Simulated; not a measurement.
Run report: Zr₂C, band-structure calculation

- system: Zr₂C (R-3m, 3 atoms in the cell)
- method: DFT PBE, scalar-relativistic, plane waves, PAW, no spin polarisation

The structure was made by a generator, so it may or may not be a known phase. Figures and captions count atoms from 1; the log counts them from 0 in places.

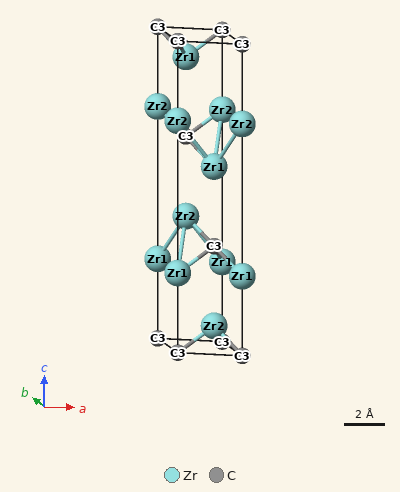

Fig. 1: The structure as given in the input (ball-and-stick view of the cell 3 times as large as that of the calculation, set on its symmetry axes, seen slightly off an axis; atoms are numbered from 1 in the order of the input).

The input:
```yaml
crystal:
  lattice:
    - [1.6677326798, 0.9628659116, 5.3828681]
    - [-1.6677326798, 0.9628659116, 5.3828681]
    - [0.0, -1.9257318233, 5.3828681]
  atoms:
    - { symbol: Zr, position: [0.255569, 0.255569, 0.255569] }
    - { symbol: Zr, position: [0.744431, 0.744431, 0.744431] }
    - { symbol: C, position: [0.0, 0.0, 0.0] }
basis:
  ecutwfc: 420
kpoints:
  mp_grid: { grid: [18, 18, 18] }
  band_path:
    path:
      - [[0.0, 0.0, 0.0], [0.5, 0.5, 0.5], [0.81200225, 0.18799775, 0.5]]
      - [[0.5, -0.18799775, 0.18799775], [0.5, 0.0, 0.0], [0.0, 0.0, 0.0], [0.34399887, -0.34399887, 0.0]]
      - [[0.65600113, 0.0, 0.34399887], [0.5, 0.0, 0.5], [0.0, 0.0, 0.0]]
    npoints: 14
hamiltonian:
  xc: pbe
scf:
  occupations: { method: gaussian, width: 0.1 }
  n_extra_bands: 7
output:
  forces: true
  stress: true
  eigenvalues: true
  populations: true
  dos: { projected: true, de: 0.02, nscf_kmesh: { grid: [22, 22, 22] } }
  bader: true
  write_density: true
  write_potential: true
  elf: true
  volumetric_format: npy
```

Hardware: 1 thread of Arm Neoverse V1, 24 GiB of memory available, shared host.

Command:
```bash
dft run input.yaml --threads 1 --pin off --max-ram 3072MiB --backend cpu --events-out ev --progress --plain --runs-dir out
```

The program's output:
```
basis.fft_grid_basis auto: the FFT boxes are laid along the combinations [[1, -1, 0], [0, 1, 0], [0, -1, 1]] of the cell's own vectors, 3.335, 5.717 and 3.335 Å long. The dense box has 24×40×24 points. Along the cell's own vectors, as sized, it would have 40×40×40, 2.78 times as many. Of the 12 symmetry operations that the crystal satisfies within crystal.symmetry.tolerance (time reversal apart; of a slab, those that keep its plane) the dense box along the cell's own vectors carries 12, and the one as laid loses 8 of those. basis.fft_grid_basis: typed keeps the cell's own vectors: state it where this run's energies or levels are differenced outside the engine with another run's, or held beside a run that keeps those vectors. Those combinations have planes normal to reciprocal vector 3, as the cell's own vectors have. Each planar average written beside output.write_density, output.write_potential has a row for each plane of the box: 24. The volumetric files lie along those combinations, not along the cell's own vectors: a cube or XSF file states them, and fields.json those of NumPy files.
scf.n_extra_bands = 7 over 14 filled bands (N_el = 28.0): the run solves 21 bands
Engine: dft, aarch64-unknown-linux-gnu
Pseudopotentials: kind: paw
Pseudopotential: Zr, paw, valence charge 12, recommended cutoff 420 eV (normal), Zr.paw
Pseudopotential: C, paw, valence charge 4, recommended cutoff 420 eV (normal), C.paw
Functional definition: PBE
  parameter kappa = 0.804
  parameter beta = 0.06672455060314922
  exchange = pbe_x(kappa = kappa, mu = beta*pi^2/3)
  correlation = pbe_c(beta = beta)
Crystal: 3 atoms, lattice volume = 51.863 Å³
Basis set: ecut = 420 eV, 1031 PW (Γ), FFT grids on a1−a2, a2, −a2+a3, exchange–correlation on 48×80×48 points (8 copies of the dense FFT grid, shifted against one another)
Bands: 21, of which v1, the nominal top of the filled ones, is band 14 counted from 1 (13 counted from 0)
Symmetry: 12 space group operations
Space group: R-3m (ITA 166), of the structure as read, at distance tolerance 3.7e-5 Å
k-points: 580 of 5832
Non-local potential: Zr, projectors of the file, l = 0: 3, l = 1: 2, l = 2: 2, l = 3: 2
Non-local potential: C, projectors of the file, l = 0: 2, l = 1: 2, l = 2: 1
PAW form: soft (Blöchl's): semilocal exchange-correlation on the pseudo side does not see the compensation charge
PAW one-centre angular grid: Zr, 590 points (default); XC on 64 Gauss nodes
PAW one-centre angular grid: C, 110 points (default); XC on 64 Gauss nodes
Initial density: superposition of atomic densities (neutral atoms: chi_scale 0, normalization atom), corrected by the library's trained network
Initial wavefunctions: pseudopotential atomic-orbital guess
Functional: x = pbe(κ = 0.804, μ = 0.2195149727645171), c = pbe(β = 0.06672455060314922)
SCF iter   1: F=—  HF=-8620.545771 eV  |F-HF|=—  |Δ(HF+E_count)|=         —  Δρ=6.40e-3  dr2=2.97e-2  ethr=1.77e-3  ⟨swp⟩=5.0  Hψ=47755  notcnv=0
preconditioner: auto → Kerker (q_TF=auto, 2.462 Å⁻¹)  [metal: Δε(μ)=0.002 eV  Ē_g=6.919 eV  σ=0.100 eV  W_gap=0.01  n_scr=16 (ndim 8)  ℏωp=17.9 eV  f_vac=0.000  D(μ)=1.56/eV (n_scr^D=14)]
SCF iter   2: F=—  HF=-8620.540478 eV  |F-HF|=—  |Δ(HF+E_count)|=   5.29e-3  Δρ=3.84e-3  dr2=1.33e-2  ethr=1.06e-4  ⟨swp⟩=1.0  Hψ=16820  notcnv=0
SCF iter   3: F=—  HF=-8620.537325 eV  |F-HF|=—  |Δ(HF+E_count)|=   3.15e-3  Δρ=7.26e-4  dr2=4.85e-4  ethr=4.76e-5  ⟨swp⟩=2.2  Hψ=13661  notcnv=0
SCF iter   4: F=—  HF=-8620.537246 eV  |F-HF|=—  |Δ(HF+E_count)|=   7.83e-5  Δρ=2.80e-4  dr2=3.71e-5  ethr=1.73e-6  ⟨swp⟩=2.0  Hψ=14351  notcnv=0
SCF iter   5: F=—  HF=-8620.537237 eV  |F-HF|=—  |Δ(HF+E_count)|=   8.76e-6  Δρ=6.45e-5  dr2=3.46e-6  ethr=1.32e-7  ⟨swp⟩=2.0  Hψ=13836  notcnv=0
SCF iter   6: F=—  HF=-8620.537237 eV  |F-HF|=—  |Δ(HF+E_count)|=   1.30e-7  Δρ=2.05e-5  dr2=2.28e-7  ethr=1.24e-8  ⟨swp⟩=2.6  Hψ=14915  notcnv=0
SCF iter   7: F=-8620.537237 eV  HF=-8620.537237 eV  |F-HF|=4.82e-9  |Δ(HF+E_count)|=   2.02e-9  Δρ=3.23e-6  dr2=1.02e-8  ethr=3.57e-10  ⟨swp⟩=11.3  Hψ=70531  notcnv=0
SCF 1 converged in 7 iterations: F = -8620.537237 eV  dr2 = 1.02e-8
  greatest PAW one-centre occupation: 0.996 electrons in one spin orbital (limit 2), on the Zr atom at site 1 (counted from 0), in its partial waves of l = 0
NSCF: frozen V_eff on 101 k-points
NSCF: frozen V_eff on 1024 k-points
SCF converged after 7 iterations
Free energy (F): -8620.537237 eV
Harris-Foulkes:  -8620.537237 eV  (|F-HF|=4.82e-9)
Internal energy: -8620.529117 eV  (E = F + TS)
E sigma→0 (E₀):  -8620.533177 eV
Entropy (-TS):   -0.008120 eV (-2.707 meV/atom)
Fermi energy:    13.663395 eV
--- Per-component energies (eV) ---
  E_band       = -173.419745
  E_kinetic    = 755.141713
  E_local      = -1409.904059  (includes V_loc(G=0)·N_el)
  E_nonlocal   = 184.471302
  E_hartree    = 452.998094
  E_xc         = -372.735396
  E_vxc        = -443.218991  (∫ρ·V_xc dr)
  E_paw        = -6006.089915  (= ΣΔE_a)
  E_vpaw       = -165.904538  (= ΣTr[D̂ρ^β])
  E_aug_tail   = 0.000058  (compensation charges beyond the density's cutoff)
  E_ewald      = -2224.410913
  E_smearing   = -0.008120  (= −TS)
  E_closure    = 0.000000  (closes the sum)
  Σ components = -8620.537237   (vs F -8620.537237, Δ=0.00e0)
--- Forces (eV/Å), atoms counted from 1 ---
  atom   1  Zr     0.00000000    -0.00000000     0.00127203
  atom   2  Zr     0.00000000     0.00000000    -0.00127203
  atom   3  C      0.00000000     0.00000000     0.00000000
  max |Σ_I F_I| component: 4.63e-18 eV/Å
--- Stress (GPa, compression-positive) ---
       -0.004884       0.000000       0.000000
        0.000000      -0.004884       0.000000
        0.000000       0.000000      -0.009450
  P = ⅓ Tr σ = -0.0064 GPa (-0.064 kbar)
--- Band table (eV; the first three rows and the last of 580) ---
  k-point 0: bands = ["-34.9050", "-34.7881", "-13.4381", "-12.6733", "-12.6733", "-12.5956", "-12.5716", "-12.5716", "3.1129", "8.9237", "10.9581", "10.9581", "11.6052", "14.4387", "14.4387", "14.7851", "16.4784", "16.4784", "17.6023", "17.7580", "17.7580"]
  k-point 1: bands = ["-34.9023", "-34.7871", "-13.4301", "-12.6926", "-12.6778", "-12.5974", "-12.5895", "-12.5751", "3.1483", "8.9907", "10.7132", "10.9771", "11.8339", "14.3468", "14.4848", "14.8162", "16.1526", "16.4713", "17.6533", "17.7848", "17.9214"]
  k-point 2: bands = ["-34.8944", "-34.7844", "-13.4069", "-12.7460", "-12.6907", "-12.6409", "-12.6046", "-12.5855", "3.2470", "9.1835", "10.3363", "11.0281", "12.1467", "14.0944", "14.6190", "14.9161", "15.5847", "16.4845", "17.5044", "17.8284", "18.4119"]
  k-point 579: bands = ["-34.8777", "-34.8160", "-13.2086", "-12.8489", "-12.6457", "-12.6457", "-12.5998", "-12.5998", "3.3452", "8.4941", "11.0777", "11.0777", "12.5612", "13.6792", "14.8047", "14.8047", "16.2682", "16.2682", "16.5660", "16.5660", "17.6217"]
--- Löwdin populations: 3 sites ---
  site symbol       q [e]
     0     Zr     11.5550
     1     Zr     11.5550
     2      C      4.7260
  spilling = 0.005856 (of n_electrons = 28.000000)
--- Bader charges: 3 sites ---
  site symbol  charge [e]  shift [e]
     0     Zr      1.0824     0.0007
     1     Zr      1.0824     0.0007
     2      C     -2.1648     0.0014
  estimated error of the sums over rays = 4.7e-4 e
```

File populations.tsv:
```
# site	symbol	l	j	q
# orbitals = lowdin
# n_electrons = 28.000000
# spilling = 0.005856
0	Zr	0_4S	-	1.942318
0	Zr	0_5S	-	0.657563
0	Zr	1_4P	-	5.974022
0	Zr	2_4D	-	2.981107
1	Zr	0_4S	-	1.942318
1	Zr	0_5S	-	0.657563
1	Zr	1_4P	-	5.974022
1	Zr	2_4D	-	2.981107
2	C	0_2S	-	1.337436
2	C	1_2P	-	3.388584
```

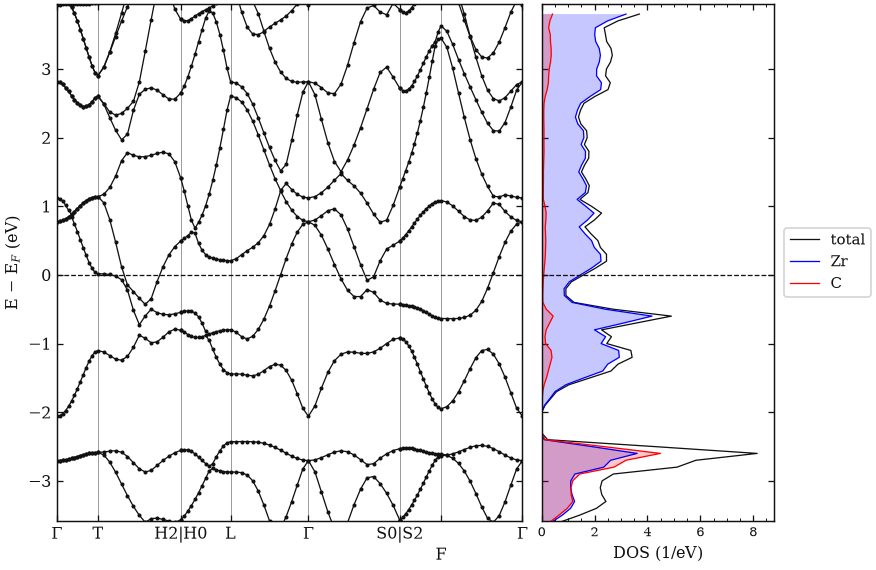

Fig. 2: Band structure along Γ–T–H2|H0–L–Γ–S0|S2–F–Γ and density of states (projected on Löwdin-orthogonalised atomic shells), with energies from the Fermi level. Bands cross the Fermi level: a metal at this level of theory.

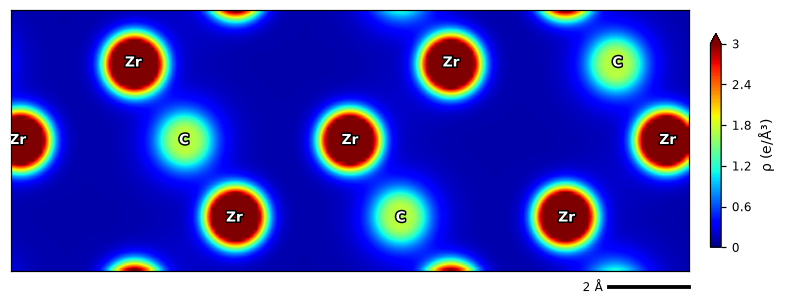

Fig. 3: Valence electron density on the (110) plane of the conventional cell. The section cuts through Zr and C sites. Zr–C (2.30 Å): ρ is about 0.49 e/Å³ halfway. Zr–Zr (3.16 Å): ρ is about 0.2 e/Å³ halfway. Away from the nuclei the density in this plane falls to 0.11 e/Å³ at its lowest. The fields are those of the smooth PAW valence density.

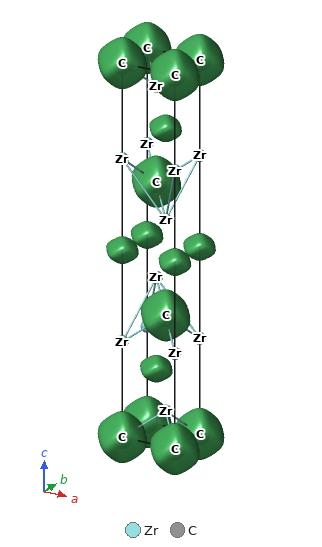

Fig. 4: Isosurface of the electron localisation function at 0.65 (green), seen slightly off an axis. Core shells and regions of very low density are left out. Sticks mark near contacts. The outline is the cell set on symmetry axes. Values along some short contacts: Zr–C (2.30 Å): the ELF is about 0.20 at the midpoint (a polar contact without a shared pair, in a metal). Zr–Zr (3.16 Å): the ELF is about 0.20 at the midpoint (no shared electron pair).

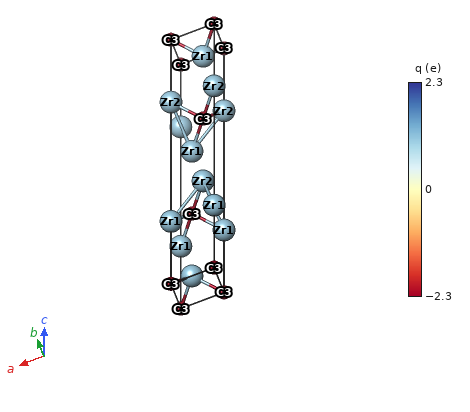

Fig. 5: Bader charges, as the colour of each atom (ball-and-stick view of the cell 3 times as large as that of the calculation, set on its symmetry axes, seen at an oblique angle; atoms are numbered from 1 in the order of the input). By element: Zr +1.08 and C −2.16 e.

Results in brief:

```tsv
quantity	value
outcome	converged
space group (tolerance 0.01 Å)	R-3m (166)
electrons treated	28
free energy	−8620.5372 eV
Fermi energy	13.663 eV
gap on the k-point mesh	none (metallic)
pressure	−0.01 GPa
largest force (length of the vector)	0.001 eV/Å
wall time	1.8 min
peak memory	0.96 GiB
```
